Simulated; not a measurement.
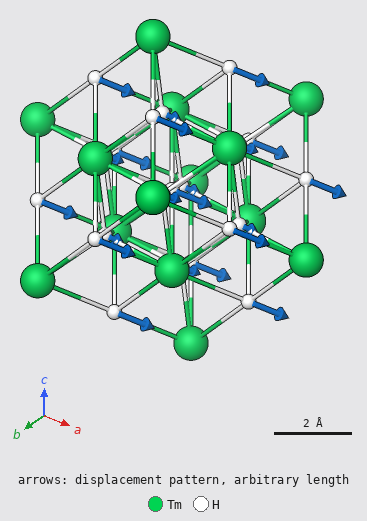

Lattice vibrations of solid TmH$_{3}$ (a generated structure), space group Fm-3m (No. 225), at the zone centre. The optical levels lie at 239i (×3), 1096 (×6) cm⁻¹. One mode is drawn. The blue arrows are the displacements of the atoms (eigenvector over the root of the mass), of arbitrary overall length and sign. A ball-and-stick model of the conventional cell (4 times the calculation's cell), seen from a free direction. Lengths and directions refer to the drawn axes.

Computed with DFT PBE, scalar-relativistic, plane waves, PAW; 4f electrons in the core of a trivalent norm-conserving potential. (plane-wave cutoff 690 eV; k-point mesh 16 × 16 × 16; occupations fermi dirac; smearing width 0.15 eV; no spin polarisation)

The frequencies depend somewhat on the k-mesh and the smearing.

Which of these frequencies is the drawn mode's?

Answer. The level at 239i cm⁻¹. This is the T₁u mode (triply degenerate; one member of the set is drawn), the lowest optical level, infrared-active by symmetry. The Tm atoms hardly move; the kinetic energy is shared as H 99 %, Tm 1 %. In this calculation the crystal has no gap, so free carriers would screen its infrared response. The frequency is imaginary, so the structure is unstable against this distortion. Freezing in the drawn pattern lowers the space group from Fm-3m to I4mm (No. 107).

Run time: the PBE phonon run behind this needed 2.7 min of wall time on one thread of Intel Xeon at 2.5 GHz (Skylake/Cascade Lake), with a peak memory of 0.94 GiB. Launch command: `dft run input.yaml --threads 1 --pin off --max-ram 2560MiB --backend cpu --events-out ev --progress --plain --runs-dir out`. The host was shared, and the program was a development build.
